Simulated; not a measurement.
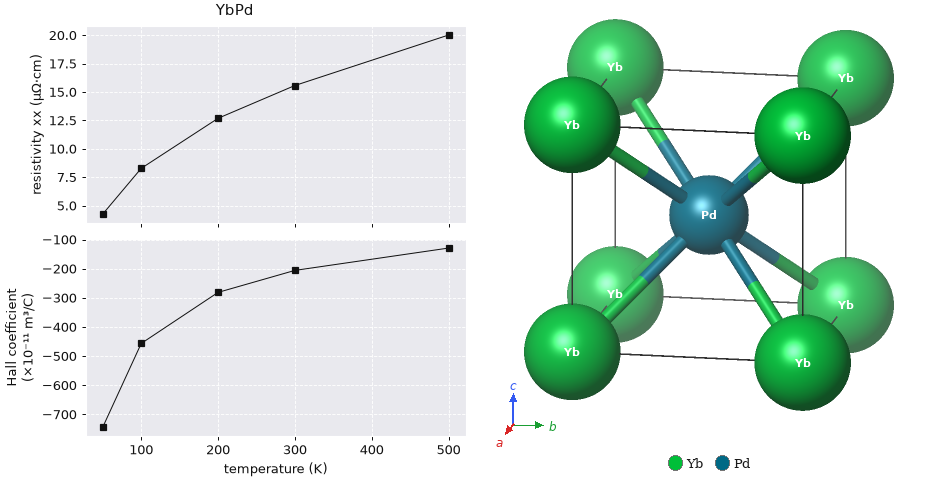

The plot gives the computed resistivity xx and Hall coefficient against temperature for YbPd, space group Pm-3m (No. 221) (cell built by us, not taken from a database). The conventional cell is drawn beside the plot.

Cell as given: a = 3.427 Å, b = 3.427 Å, c = 3.427 Å, α = 90.00°, β = 90.00°, γ = 90.00°; 2 atoms.

Calculation: plane-wave density functional theory, PAW datasets, Methfessel-Paxton smearing 0.2 eV: resistivity and Hall coefficient from the Boltzmann equation with scattering by harmonic phonons alone, displaced supercell. Level: PBEsol, no spin polarisation.

- PAW set: soft_2
- wave cutoff: 420 eV
- k mesh: 10×10×10
- supercell: (2, 2, 2)
- fine mesh: 20×20×20

The resistivity zz equals the resistivity xx.

> Read off the course of the resistivity xx.

It rises from 4.3 μΩ·cm at temperature 50 K to 20.0 μΩ·cm at 500 K.

> Read off the course of the Hall coefficient.

It rises from −743 ×10⁻¹¹ m³/C at temperature 50 K to −129 ×10⁻¹¹ m³/C at 500 K.

Keep in mind: 4f levels without a Hubbard U lie too near the Fermi level; no spin-orbit coupling, which matters for these elements; not converged in the fine mesh; small supercell, couplings not converged in it.

Time and hardware: the PBEsol phonon run behind this needed 5.6 min (wall time) on 8 threads of Arm Neoverse V2, with a peak memory of 8.6 GiB. Launch command: `dft run input.yaml --threads 8 --pin off --max-ram 15360MiB --backend cpu --events-out ev --progress --plain --runs-dir out`. The host was shared with other jobs. The program was a development build.
